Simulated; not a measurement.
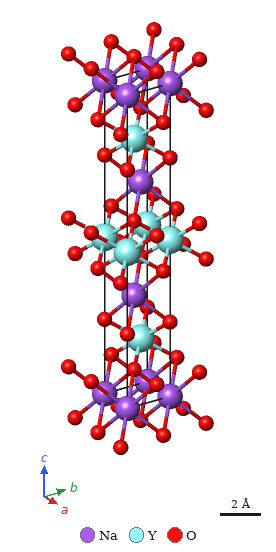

Reference structure: a crystal of NaYO$_{2}$ (a generated structure, set up in R-3m) at its r2SCAN-relaxed geometry. A ball-and-stick model of the conventional cell (3 times the calculation's cell), seen slightly off an axis. Lengths and directions refer to the drawn axes.

Level of theory: DFT, HSE06, plane waves, PAW. (plane-wave cutoff 420 eV; k-point mesh 6 × 6 × 6; occupations fixed; no spin polarisation)

Change: The cell is strained by −1.1 % along c and +2.0 % across it (volume +2.9 %). The atoms and the free axis were relaxed with r2SCAN under that strain, and this is a single point on that geometry.

Q: What does the calculation give for the changed structure?

A: Among the bonded contacts that change: Na–O 2.520 → 2.548 Å, O–Y 2.287 → 2.308 Å. The space group stays R-3m (No. 166). Energy change: +10.8 meV per atom. Pressure: −0.5 GPa before, −4.0 GPa after. The principal stresses (compression positive) are −0.1 GPa along c and −6.0 GPa across it. The largest forces, 0.13 eV/Å, act on 2 O atoms of the calculation's cell.

The changed structure in the same view:

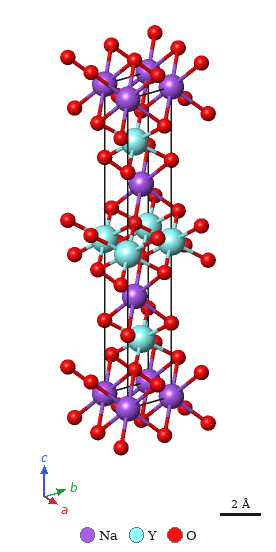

Cost: of two timed runs behind this (HSE06 single point; inputs of 4 atoms), the shorter took 8.2 min of wall time and the longer 8.9 min, on 2 threads (processor not recorded). Launch command: `dft run input.yaml --threads 2 --pin off --max-ram 2211MiB --backend cpu --events-out ev --progress --plain --runs-dir out`. The program was a development build.
